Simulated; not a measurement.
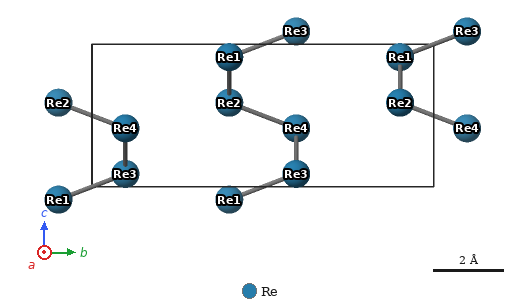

This is the input geometry for a relaxation of a crystal of Re (built on the black phosphorus_64 type) (coarse preliminary run). A ball-and-stick model of the conventional cell (2 times the calculation's cell), seen along the a axis. Lengths and directions refer to the drawn axes.

Case: black phosphorus type (Cmce, No. 64).

Computed with an electronic-structure code, DFT PBEsol, scalar-relativistic, plane waves, PAW.

Input file:
```yaml
crystal:
  lattice:
    - [1.5452606492, -4.9018842347, 0.0]
    - [1.5452606492, 4.9018842347, 0.0]
    - [0.0, 0.0, 4.0895719901]
  atoms:
    - { symbol: Re, position: [0.098, 0.902, 0.91] }
    - { symbol: Re, position: [0.598, 0.402, 0.59] }
    - { symbol: Re, position: [0.902, 0.098, 0.09] }
    - { symbol: Re, position: [0.402, 0.598, 0.41] }
basis:
  ecutwfc: 420
kpoints:
  mp_grid: { grid: [6, 6, 4] }
hamiltonian:
  xc: pbesol
scf:
  occupations: { method: gaussian, width: 0.1 }
  lower_state_search: "off"
output:
  forces: true
  stress: true
  eigenvalues: true
relax:
  adjacent_minimum: "off"
  f_tol: 0.04
  max_steps: 70
  cell: { stress_tol: 0.4 }
```

**What does the optimiser find from here?**

The largest moves relative to the cell, 0.57 Å, are those of Re1, Re2, Re3 and Re4. Re2 goes along [0 −1 −2]. The volume changes by +0.6 %, with a 3.091 → 2.925 Å (−5.3 %), b 9.804 → 9.616 Å (−1.9 %), c 4.090 → 4.431 Å (+8.3 %). Near-neighbour distances that change, for instance: Re1–Re3 3.437 → 2.576 Å, Re1–Re3 (another image) 2.058 → 2.688 Å, Re1–Re2 2.025 → 2.655 Å, Re1–Re2 (another image) 3.181 → 2.655 Å. New near contacts form: Re1–Re3 (3.44 → 2.58 Å), Re2–Re4 (3.44 → 2.58 Å). Among the angles between lasting bonds that change: Re2–Re1–Re2 99.5° → 66.9°, Re2–Re1–Re3 103.4° → 90.0°. The space group (tolerance 0.01 Å) goes from Cmce (No. 64) to Fmmm (No. 69). Over 9 accepted moves (11 points after the start) the energy falls by 4183 meV per atom. Largest force component: 16 eV/Å at the start, 0.006 eV/Å at the end. The pressure goes from 162.46 to 0.04 GPa. The line search rejected the trial step at point 7 of the run, counted from 0. At 1 point the geometry stayed and the basis and grid were re-selected for the new cell (energy shift of 0.5 meV per atom at most each time). The run took of the order of 30 core-seconds on a shared host.

Final geometry:

```
Re
1.0
     1.46264   -4.80802    0.00000
     1.46264    4.80802    0.00000
     0.00000    0.00000    4.43069
Re
4
Cartesian
  1.4626 3.4641 0.0000
  1.4626 -1.3439 2.2153
  1.4626 -3.4641 4.4307
  1.4626 1.3439 2.2154
```

The end point in the same view:

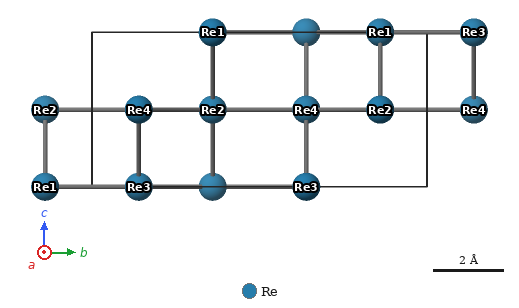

Limits of the set-up: the k-point mesh may be coarse for a cell with partly filled bands.
